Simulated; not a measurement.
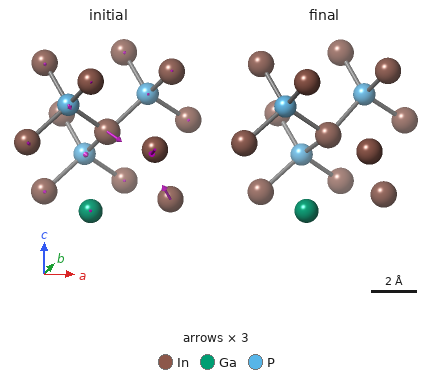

The structure of a defect cell of composition In31GaP31 before (left) and after (right) a relaxation, at one scale. The purple arrows give the displacements, magnified 3 times.

Style: ball-and-stick. Shown: the atoms within 4.2 Å of the atom that moves most (axes of the cell of the calculation (origin shifted)), slightly off an axis.

Method: DFT, PBEsol, PAW, plane waves. Set-up: plane-wave cutoff 420 eV; k-point mesh 1 × 1 × 1; mesh shifted by (0.25, 0.25, 0.25); collinear spin; atoms relaxed in a fixed cell; force threshold 0.03 eV/Å; at most 80 steps.

### Describe what moved and what it gained.

The energy falls by 0.748 eV per cell of the calculation in 6 geometry steps. The largest force component goes from 0.77 to 0.007 eV/Å. An In atom moves most: 0.32 Å along [2 −1 −1]. Largest moves by element: In 0.32 Å, P 0.16 Å, Ga 0.03 Å. The lattice vectors keep their values. Some distances before and after: In–P 2.480 → 2.588 Å, In–P 2.504 → 2.595 Å, In–P 2.549 → 2.589 Å, In–P 2.515 → 2.545 Å. Among the angles between lasting bonds that change: P–In–P 110.6° → 102.1°, In–P–In 108.9° → 115.6°, In–P–In 109.6° → 114.8°. Cost: 8.2 s on 1 × NVIDIA GB200 with 8 threads of Arm Neoverse-V2, peak memory 2.2 GiB.
